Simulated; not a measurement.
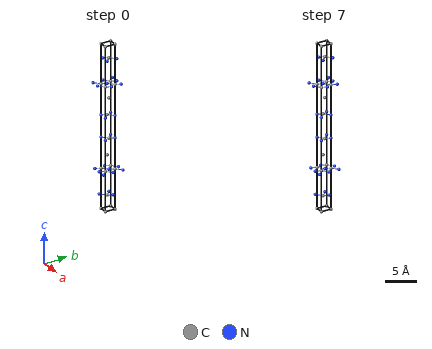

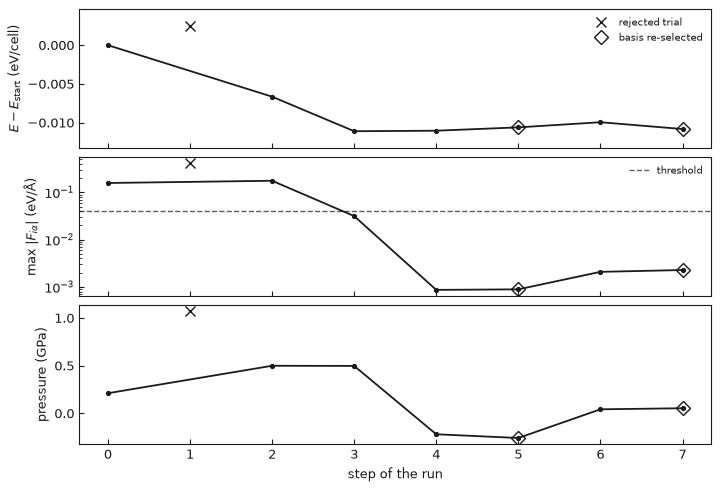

First and last geometry of a relaxation of crystalline C3N2 (a generated structure, set up in R-3m) (coarse preliminary run), with the history of the run. Style: ball-and-stick. Shown: the conventional cell (3 times the calculation's cell), slightly off an axis. Lengths and directions refer to the drawn axes.

These are results of DFT PBE, scalar-relativistic, plane waves, PAW, not measurements.

Input file:
```yaml
crystal:
  lattice:
    - [1.1704367304, 0.6757519614, 9.2379164382]
    - [-1.1704367304, 0.6757519614, 9.2379164382]
    - [0.0, -1.3515039227, 9.2379164382]
  atoms:
    - { symbol: C, position: [0.0, 0.0, 0.0] }
    - { symbol: C, position: [0.2441118326, 0.2441118326, 0.2441118326] }
    - { symbol: C, position: [0.7558881674, 0.7558881674, 0.7558881674] }
    - { symbol: "N", position: [0.4328652865, 0.4328652865, 0.4328652865] }
    - { symbol: "N", position: [0.5671347135, 0.5671347135, 0.5671347135] }
basis:
  ecutwfc: 420
kpoints:
  mp_grid: { grid: [12, 12, 12] }
hamiltonian:
  xc: pbe
scf:
  occupations: { method: gaussian, width: 0.1 }
  lower_state_search: "off"
output:
  forces: true
  stress: true
  eigenvalues: true
relax:
  adjacent_minimum: "off"
  f_tol: 0.04
  max_steps: 70
  cell: { stress_tol: 0.4 }
```

Command:
```bash
dft run input.yaml --threads 1 --pin off --max-ram 2560MiB --backend cpu --events-out ev --progress --plain --runs-dir out
```

What do the curves and the structures tell?

It converged. The largest moves relative to the cell, 0.11 Å, are those of C2 and C3. C2 goes along +c. Largest moves by element: C 0.11 Å, N 0.08 Å. The volume changes by +0.1 %, with a = b 2.341 → 2.340 Å (−0.1 %), c 27.714 → 27.780 Å (+0.2 %). Near-neighbour distances that change, for instance: C2–N5 1.381 → 1.387 Å. The space group stays R-3m (No. 166). After 4 accepted moves (7 points after the start) the energy has fallen by 10.8 meV per cell of the calculation. Largest force component: 0.16 eV/Å at the start, 0.0023 eV/Å at the end. Pressure: 0.21 GPa at the start and 0.05 GPa at the end. The line search rejected the trial step at point 1 of the run, counted from 0. At 2 points the geometry stayed and the basis and grid were re-selected for the new cell (energy shift of 0.9 meV per cell of the calculation at most each time). Cost: 63 s on 1 thread of Arm Neoverse V1, on a shared host, peak memory 0.39 GiB.
